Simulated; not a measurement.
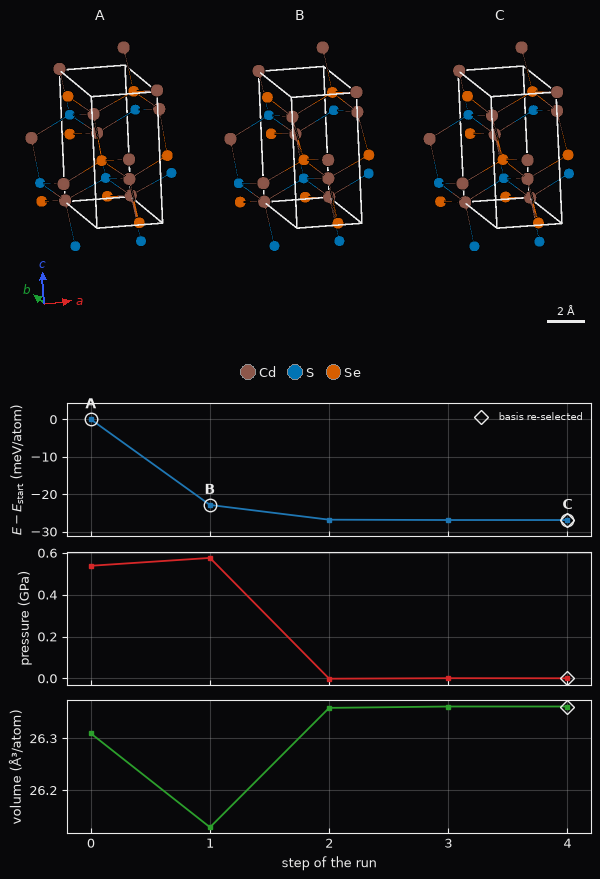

Frames of a relaxation of solid Cd₂SeS (built on the Ga2AsP-160 type type), marked on the history of the run. Style: ball-and-stick. Shown: the cell of the calculation, reduced to other axes, slightly off an axis. Lengths and directions refer to the drawn axes.

Case: shaken.

These are results of an electronic-structure code, DFT, PBEsol, plane waves, PAW, not measurements. Set-up: plane-wave cutoff 420 eV; k-point mesh 6 × 4 × 6; occupations fermi dirac; smearing width 0.05 eV; no spin polarisation; cell and atoms relaxed; force threshold 0.01 eV/Å; at most 120 steps.

**What happens along the run?**

Over 3 accepted moves (4 points after the start) the energy falls by 26.9 meV per atom. The largest force component goes from 1.1 to 0.0015 eV/Å. The pressure goes from 0.54 to 0.00 GPa. At 1 point the geometry stayed and the basis and grid were re-selected for the new cell (energy shift of less than 0.05 meV per atom at most each time). A Se atom moves most relative to the cell: 0.15 Å along [3 0 1]. By element the largest moves are Se 0.15 Å, Cd 0.09 Å, S 0.05 Å. Cell: a 4.247 → 4.208 Å (−0.9 %), b 7.240 → 7.300 Å (+0.8 %), c 7.281 → 7.282 Å (0.0 %), α 79.9° → 80.4°, β 89.5° → 90.0°, γ 72.9° → 73.2°. Volume +0.2 %. Near-neighbour distances that change, for instance: Cd–Se 2.774 → 2.610 Å, Cd–Se 2.472 → 2.609 Å, Cd–S 2.438 → 2.548 Å, Cd–Se 2.714 → 2.610 Å. Among the angles between lasting bonds that change: Cd–Se–Cd 117.6° → 111.4°, Cd–Se–Cd 107.1° → 111.5°, Cd–Se–Cd 111.6° → 107.3°. The space group (tolerance 0.01 Å) goes from P1 (No. 1) to R3m (No. 160). The run took 6.1 min on 2 threads of Intel(R) Xeon(R) Processor @ 2.50GHz (Skylake/Cascade Lake) (shared host), peak memory 1.1 GiB. Energy changes below include the shifts from bases selected anew. From step 0 to 1: a Se atom moves most (0.19 Å), volume −0.7 %, energy −22.9 meV per atom. From step 1 to 4: a Cd atom moves most (0.07 Å), volume +0.9 %, energy −4.0 meV per atom.

| step | E − E(0), meV/atom | largest force component, eV/Å | pressure, GPa | volume, Å³/atom | note |
| --- | --- | --- | --- | --- | --- |
| 0 | 0.00 | 1.0898 | 0.54 | 26.309 |  |
| 1 | -22.86 | 0.3032 | 0.58 | 26.129 |  |
| 2 | -26.80 | 0.0264 | 0.00 | 26.359 |  |
| 3 | -26.89 | 0.0016 | 0.00 | 26.361 |  |
| 4 | -26.89 | 0.0015 | 0.00 | 26.361 | same geometry, new basis |
